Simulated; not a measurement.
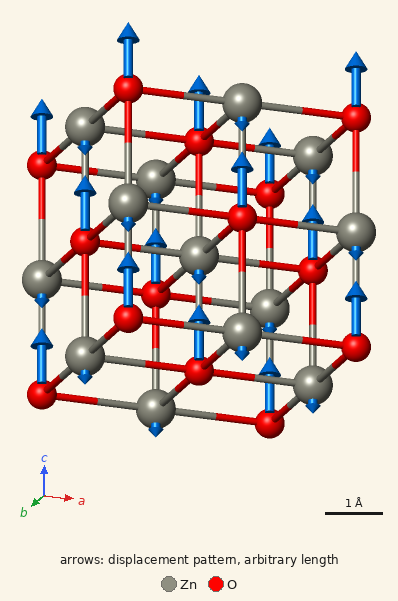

The lowest optical mode of solid ZnO (a generated structure), space group Fm-3m (No. 225), at the zone centre. The blue arrows give the relative displacements of the atoms. Style: ball-and-stick. Shown: the conventional cell (4 times the calculation's cell), from a free direction. Lengths and directions refer to the drawn axes.

The calculation used an electronic-structure code, DFT PBE, scalar-relativistic, plane waves, PAW.

The input:
```yaml
crystal:
  lattice:
    - [0.0, 2.16499767, 2.16499767]
    - [2.16499767, 0.0, 2.16499767]
    - [2.16499767, 2.16499767, 0.0]
  atoms:
    - { symbol: Zn, position: [0.5, 0.5, 0.5] }
    - { symbol: O, position: [0.0, 0.0, 0.0] }
basis:
  ecutwfc: 420
kpoints:
  mp_grid: { grid: [12, 12, 12] }
hamiltonian:
  xc: pbe
scf:
  occupations: { method: fixed }
output:
  eigenvalues: true
phonons:
  method: dfpt
  dielectric: true
  rigid_motions: translations
  eigenvectors: true
  qmesh: [4, 4, 4]
  temperatures: { t_max: 1000, t_step: 100 }
  qpath:
    path:
      - [[0.0, 0.0, 0.0], [0.5, 0.0, 0.5], [0.625, 0.25, 0.625]]
      - [[0.375, 0.375, 0.75], [0.0, 0.0, 0.0], [0.5, 0.5, 0.5], [0.5, 0.25, 0.75], [0.5, 0.0, 0.5]]
    npoints: 8
```

Command:
```bash
dft run input.yaml --threads 1 --pin off --max-ram 2560MiB --backend cpu --events-out ev --progress --plain --runs-dir out
```

Frequencies are those without the non-analytic (LO–TO) term.

**Is the structure stable against all modes at this point?**

Yes: this softest mode has a real frequency, and so have all others here. That speaks for this wave vector alone: the rest of the zone isn't judged here. This is the T₁u mode (triply degenerate; one member of the set is drawn) at 6.11 THz, the only optical level, infrared-active by symmetry. The O sublattice moves against the Zn sublattice, along c; it stretches short O–Zn bonds (2.16 Å); the kinetic energy is shared as O 80 %, Zn 20 %. Its infrared intensity is 32 (D/Å)²/amu for the set. The value is the transverse one; the longitudinal partner lies at 494 cm⁻¹.

The PBE phonon run behind this needed 15 min (wall time) on one thread of Intel Xeon at 2.5 GHz (Skylake/Cascade Lake), with a peak memory of 1.4 GiB. The host was shared, and the program was a development build.
